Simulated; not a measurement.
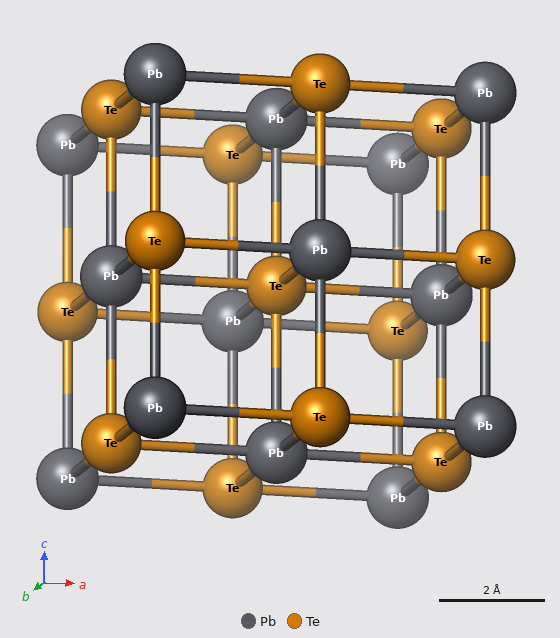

This is a crystal of TePb (built on the rocksalt type) at its r2SCAN-relaxed geometry. Style: ball-and-stick. Shown: the conventional cell (4 times the calculation's cell), from a free direction. Lengths and directions refer to the drawn axes.

The calculation used DFT, r2SCAN with spin-orbit coupling, plane waves, PAW. (plane-wave cutoff 500 eV; k-point mesh 8 × 8 × 8; occupations fermi dirac; smearing width 0.02 eV; spin-orbit)

The variant: All lengths are scaled by +3.0 % (volume +9.3 %). The atoms were relaxed with r2SCAN under that strain, and this is a single point on that geometry.

What does the calculation give for the changed structure?

Answer. Among the bonded contacts that change: Pb–Te 3.268 → 3.366 Å. The space group stays Fm-3m (No. 225). The energy rises by 35.7 meV per atom. Pressure: −0.2 GPa before, −3.1 GPa after. All forces vanish by symmetry.

Drawn alike, the variant:

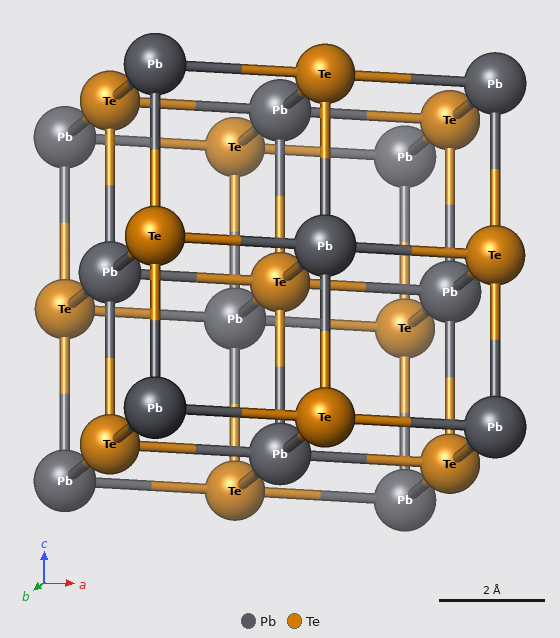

Of two timed runs behind this (inputs of 2 atoms), the shorter needed 22 s of wall time and the longer 50 s, on one NVIDIA H100 GPU, with 2 threads of AMD EPYC 7R13 (Zen 3). The hosts were shared with other jobs. The program was a development build.
